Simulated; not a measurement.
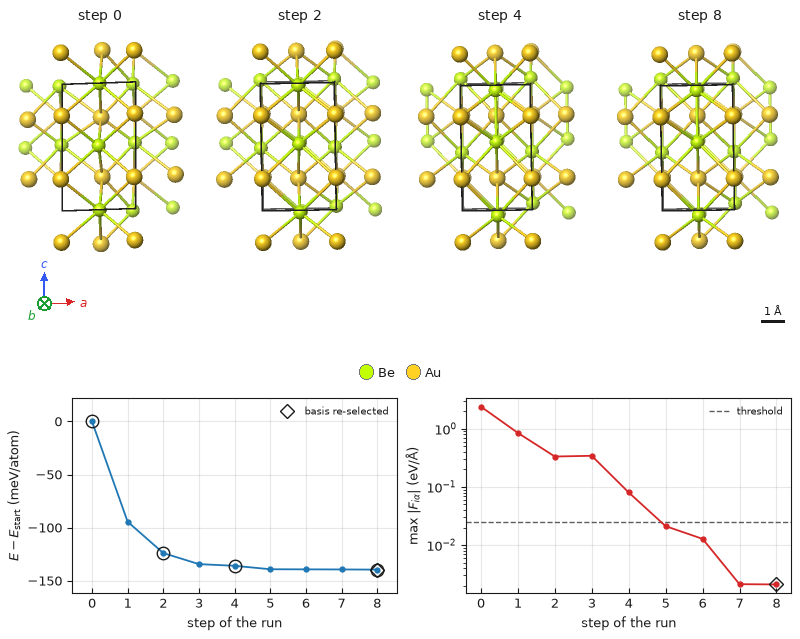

Frames of a relaxation of a crystal of BeAu (a generated structure, set up in P1) (coarse preliminary run), marked on the history of the run. The picture is a ball-and-stick view of the cell of the calculation, seen along the b axis.

Computed with DFT PBE, scalar-relativistic, plane waves, PAW. Set-up: plane-wave cutoff 420 eV; k-point mesh 6 × 4 × 4; occupations gaussian; smearing width 0.2 eV; no spin polarisation; cell and atoms relaxed; force threshold 0.025 eV/Å; at most 60 steps.

Describe the path.

Answer. The largest move relative to the cell is that of a Be atom, 0.41 Å along [0 1 −2]. By element the largest moves are Be 0.41 Å, Au 0.24 Å. The drawn cell changes as follows: a 3.316 → 3.266 Å (−1.5 %), b 5.758 → 6.110 Å (+6.1 %), c 5.726 → 5.654 Å (−1.3 %), α 91.4° → 90.0°, β 88.1° → 90.0°, γ 90.9° → 90.0°; the volume changes by +3.3 %. Near-neighbour distances that change, for instance: Be–Be 3.084 → 2.344 Å, Be–Be 2.812 → 2.344 Å, Au–Be 2.028 → 2.487 Å, Au–Be 2.814 → 2.409 Å. Bond angles that change, for instance: Be–Au–Be 82.6° → 58.2°, Be–Au–Be 78.1° → 56.7°, Au–Be–Au 83.6° → 104.7°. The space group (tolerance 0.01 Å) goes from P1 (No. 1) to Imm2 (No. 44). Over 7 accepted moves (8 points after the start) the energy falls by 139 meV per atom. The largest force component goes from 2.4 to 0.0021 eV/Å. The pressure goes from 9.82 to 0.05 GPa. At 1 point the geometry stayed and the basis and grid were re-selected for the new cell (energy shift of 0.2 meV per atom at most each time). The run took 3.6 min on 1 thread of Arm Neoverse V2 (shared host), peak memory 0.47 GiB. Energy changes below include the shifts from bases selected anew. From step 0 to 2: a Be atom moves most (0.25 Å), volume +4.4 %, energy −124 meV per atom. From step 2 to 4: a Be atom moves most (0.19 Å), volume −1.7 %, energy −12.0 meV per atom. From step 4 to 8: Au atoms move most (0.03 Å), volume +0.6 %, energy −3.6 meV per atom.

| step | E − E(0), meV/atom | largest force component, eV/Å | pressure, GPa | volume, Å³/atom | note |
| --- | --- | --- | --- | --- | --- |
| 0 | 0.00 | 2.4077 | 9.82 | 13.655 |  |
| 1 | -94.39 | 0.8506 | 0.45 | 14.321 |  |
| 2 | -123.89 | 0.3338 | -0.30 | 14.255 |  |
| 3 | -134.30 | 0.3434 | 0.04 | 14.135 |  |
| 4 | -135.88 | 0.0803 | -0.03 | 14.014 |  |
| 5 | -139.11 | 0.0211 | 0.04 | 14.081 |  |
| 6 | -139.23 | 0.0128 | -0.08 | 14.137 |  |
| 7 | -139.31 | 0.0021 | 0.05 | 14.101 |  |
| 8 | -139.47 | 0.0021 | 0.05 | 14.101 | same geometry, new basis |
